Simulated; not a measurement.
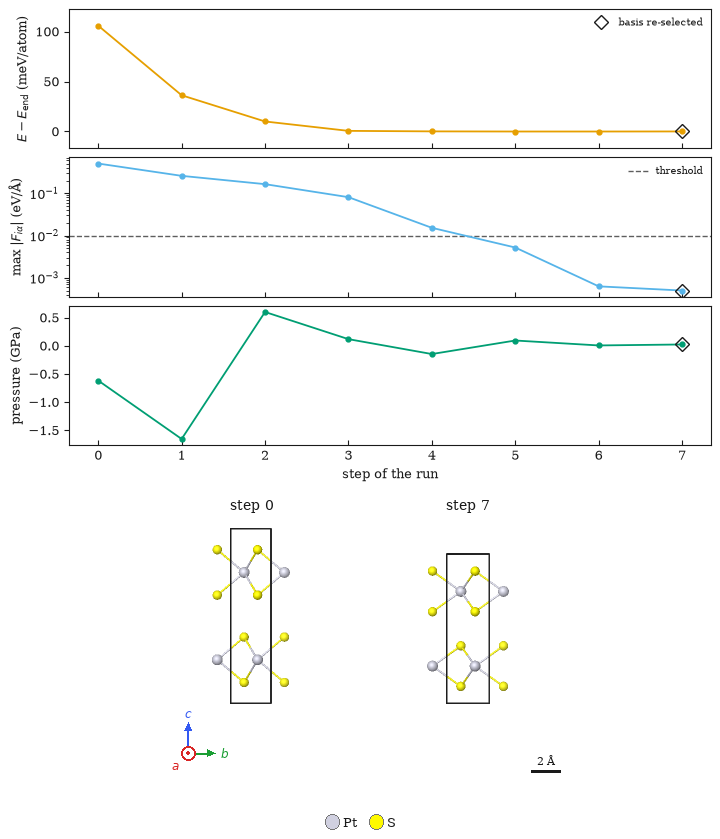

First and last geometry of a relaxation of crystalline PtS₂ (built on the 2H (MoS2) bulk type), with the history of the run. Style: ball-and-stick. Shown: the cell of the calculation, along the a axis.

All numbers below come from DFT, PBEsol, plane waves, PAW.

Input file:
```yaml
crystal:
  lattice:
    - [3.2382587, 0.0, 0.0]
    - [-1.61912935, 2.8044142982, 0.0]
    - [0.0, 0.0, 12.1585288]
  atoms:
    - { symbol: Pt, position: [0.3333333333, 0.6666666667, 0.25] }
    - { symbol: Pt, position: [0.6666666667, 0.3333333333, 0.75] }
    - { symbol: S, position: [0.6666666667, 0.3333333333, 0.3800224909] }
    - { symbol: S, position: [0.6666666667, 0.3333333333, 0.1199775091] }
    - { symbol: S, position: [0.3333333333, 0.6666666667, 0.8800224909] }
    - { symbol: S, position: [0.3333333333, 0.6666666667, 0.6199775091] }
kpoints:
  mp_grid: { grid: [9, 9, 2] }
hamiltonian:
  xc: pbesol
scf:
  occupations: { method: fermi_dirac, width: 0.03 }
relax:
  f_tol: 0.01
  cell: {}
  max_steps: 120
output:
  write_density: true
  write_potential: true
  elf: true
  volumetric_format: npy
```

Run as
```bash
dft run input.yaml --threads 2 --pin off --max-ram 2211MiB --backend cpu --events-out ev --progress --plain --runs-dir out
```

**Did the run converge, and what did it change?**

It converged. After 6 accepted moves (7 points after the start) the energy has fallen by 106 meV per atom. Largest force component: 0.5 eV/Å at the start, 0.0005 eV/Å at the end. Pressure: −0.62 GPa at the start and 0.02 GPa at the end. At 1 point the geometry stayed and the basis and grid were re-selected for the new cell (energy shift of 0.1 meV per atom at most each time). The largest moves relative to the cell, 0.061 Å, are those of S3, S4, S5 and S6. S3 goes along +c. Pt stays in place. The volume changes by −4.4 %, with a = b 3.238 → 3.424 Å (+5.7 %), c 12.159 → 10.398 Å (−14.5 %). Near-neighbour distances that change, for instance: S3–S4 3.162 → 2.826 Å, Pt1–S3 2.448 → 2.430 Å. Bond angles that change, for instance: S3–Pt1–S4 80.4° → 71.1°, Pt1–S3–Pt1 82.8° → 89.6°, S3–Pt1–S3 82.8° → 89.6°. The space group stays P6_3/mmc (No. 194).

```
step  E − E(0), meV/atom  largest force component, eV/Å  pressure, GPa  volume, Å³/atom                      note
   0                0.00                         0.5050          -0.62           18.403                          
   1              -69.66                         0.2583          -1.65           18.866                          
   2              -95.91                         0.1643           0.60           18.367                          
   3             -105.32                         0.0808           0.12           17.728                          
   4             -105.83                         0.0152          -0.15           17.722                          
   5             -105.96                         0.0052           0.09           17.572                          
   6             -105.96                         0.0006           0.01           17.592                          
   7             -105.90                         0.0005           0.02           17.592  same geometry, new basis
```

Limits of the set-up: layers or molecules are held without a dispersion correction, so any spacing between them is unreliable.

Timing: the PBEsol relaxation behind this (6 atoms in its input) took 18 s of wall time on 2 threads of Arm Neoverse V2, with a peak memory of 0.43 GiB. The host was shared, so the time is rough. The program was a development build.
